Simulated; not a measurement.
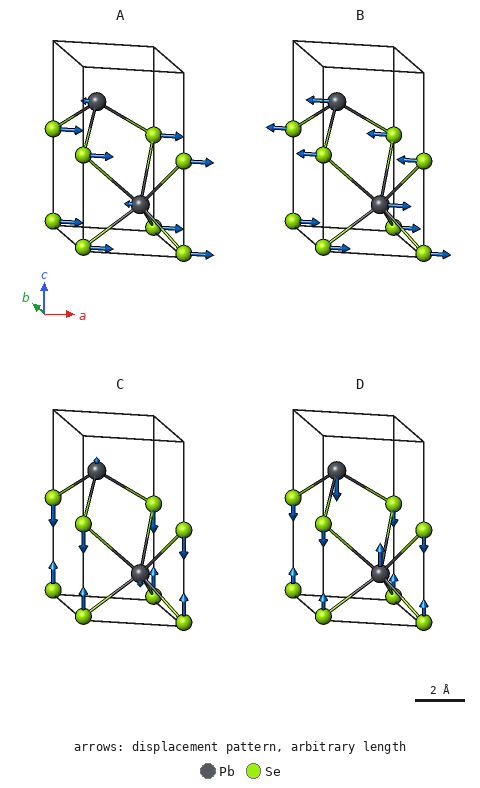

Four optical modes of crystalline PbSe (a generated structure) at the zone centre, in no order (one member of each degenerate set). The blue arrows give the relative displacements of the atoms. Style: ball-and-stick. Shown: the cell of the calculation, slightly off an axis.

The calculation used DFT PBE, scalar-relativistic, plane waves, PAW. Settings: plane-wave cutoff 420 eV; k-point mesh 6 × 6 × 4; occupations fixed; no spin polarisation.

Frequencies are those without the non-analytic (LO–TO) term.

**Order them from the lowest to the highest frequency (imaginary ones first).**

B (32 cm⁻¹), D (80 cm⁻¹), A (97 cm⁻¹), C (154 cm⁻¹). B, E₂: All motion is along a; atoms of one kind move against one another, with no net shift of any sublattice; the kinetic energy is shared as Pb 77 %, Se 23 %. D, B₁: All motion is along c; atoms of one kind move against one another, with no net shift of any sublattice; the kinetic energy is shared as Pb 83 %, Se 17 %. A, E₁: The Se sublattice moves against the Pb sublattice, along a; the kinetic energy is shared as Se 72 %, Pb 28 %. C, B₁: All motion is along c; atoms of one kind move against one another, with no net shift of any sublattice; the kinetic energy is shared as Se 83 %, Pb 17 %.

The PBE phonon run behind this took 8.6 min (wall time) on one thread of Arm Neoverse V1, with a peak memory of 1.3 GiB. Launch command: `dft run input.yaml --threads 1 --pin off --max-ram 3072MiB --backend cpu --events-out ev --progress --plain --runs-dir out`. The host was shared, and the program was a development build.
